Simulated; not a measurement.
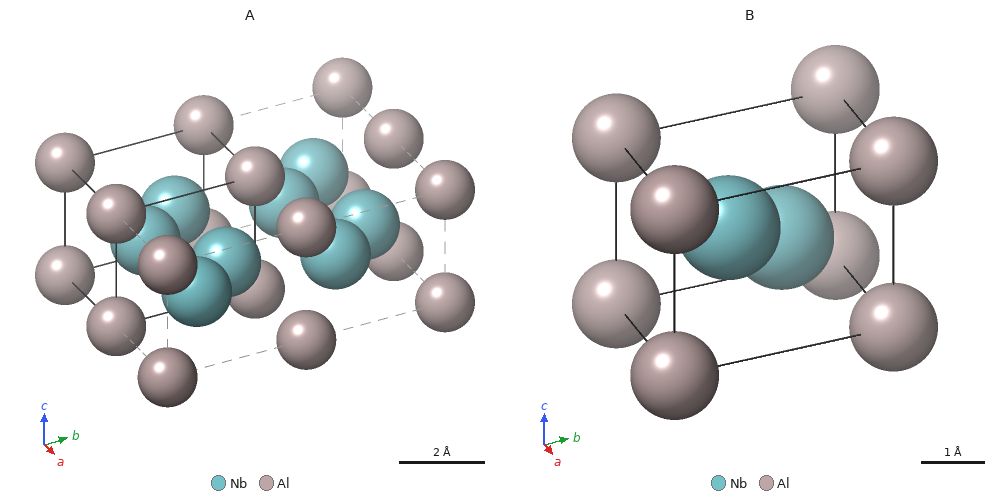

Two structures of Nb₂Al, each relaxed to rest (conventional cells in solid outline, small ones repeated, not to one scale). Method: DFT PBE, scalar-relativistic, plane waves, PAW, without spin polarisation.

> What structure does each panel show?

A: AlB₂ type, P6/mmm. B: 3 atoms a cell on a primitive hexagonal lattice, P-3m1.

> A or B: which is lower in energy?

B is lower, by 50 meV/atom at this level of theory (energies at zero smearing). Volumes: A 17.6, B 17.5 Å³/atom.

One or both may be structure types tried for this composition rather than known phases.

Cost: of two timed runs behind this (PBE cell relaxation), the shorter needed 28 s of wall time and the longer 53 s, on one thread of Intel Xeon 6975P-C (Granite Rapids). Shared hosts; development build.
